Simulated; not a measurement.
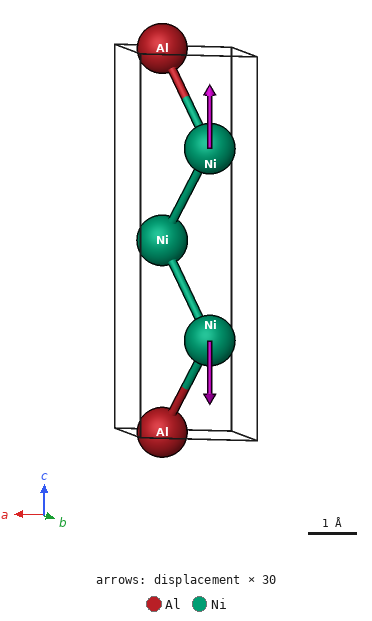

A relaxation of crystalline AlNi₃ (a generated structure, set up in P-6m2) (coarse preliminary run). The starting structure is drawn; purple arrows show the displacements (the part carried along by the change of the cell is left out), magnified 30 times.

Style: ball-and-stick. Shown: the cell of the calculation, from a free direction.

All numbers below come from DFT PBE, scalar-relativistic, plane waves, PAW.

The input:
```yaml
crystal:
  lattice:
    - [2.56377821, 0.0, 0.0]
    - [-1.28188911, 2.22029706, 0.0]
    - [0.0, 0.0, 8.03958483]
  atoms:
    - { symbol: Al, position: [0.66666667, 0.33333333, 0.0] }
    - { symbol: Ni, position: [0.33333333, 0.66666667, 0.75], spin: 2.0 }
    - { symbol: Ni, position: [0.33333333, 0.66666667, 0.25], spin: 2.0 }
    - { symbol: Ni, position: [0.66666667, 0.33333333, 0.5], spin: -2.0 }
basis:
  ecutwfc: 420
kpoints:
  mp_grid: { grid: [6, 6, 2] }
hamiltonian:
  xc: pbe
scf:
  occupations: { method: gaussian, width: 0.1 }
  lower_state_search: "off"
output:
  forces: true
  stress: true
  eigenvalues: true
  populations: true
magnetization:
  spin_polarized: true
relax:
  adjacent_minimum: "off"
  f_tol: 0.04
  max_steps: 70
  cell: { stress_tol: 0.4 }
```

Launched with:
```bash
dft run input.yaml --threads 1 --pin off --max-ram 2560MiB --backend cpu --events-out ev --progress --plain --runs-dir out
```

Q: Atoms of which element are displaced furthest, and by how much?

A: Nickel: up to 0.045 Å, against 0.000 Å for aluminium.

Q: What did the optimiser do to the structure, and how much energy did it gain?

A: The largest moves relative to the cell, 0.045 Å, are those of Ni2 and Ni3. Ni3 goes along −c. Al stays in place. Cell: a = b 2.564 → 2.613 Å (+1.9 %), c 8.040 → 7.866 Å (−2.2 %). Volume +1.7 %. Among the contacts that change: Al1–Ni2 2.496 → 2.443 Å, Ni2–Ni2 2.564 → 2.613 Å, Al1–Al1 2.564 → 2.613 Å, Ni2–Ni4 2.496 → 2.515 Å. The space group stays P-6m2 (No. 187). After 3 accepted moves (4 points after the start) the energy has fallen by 17.9 meV per atom. Largest force component: 0.51 eV/Å at the start, 0.0036 eV/Å at the end. The pressure goes from 2.51 to −0.05 GPa. At 1 point the geometry stayed and the basis and grid were re-selected for the new cell (energy shift of 0.1 meV per atom at most each time). The program noted that the starting moments weren't kept. The run may lie on a higher electronic state than the lowest, so the end point isn't shown to be the ground-state structure. Cost: 25 s on 1 thread of Intel(R) Xeon(R) 6975P-C (Granite Rapids), on a shared host, peak memory 0.39 GiB.

Limits of the set-up: the k-point mesh may be coarse for a cell with partly filled bands.
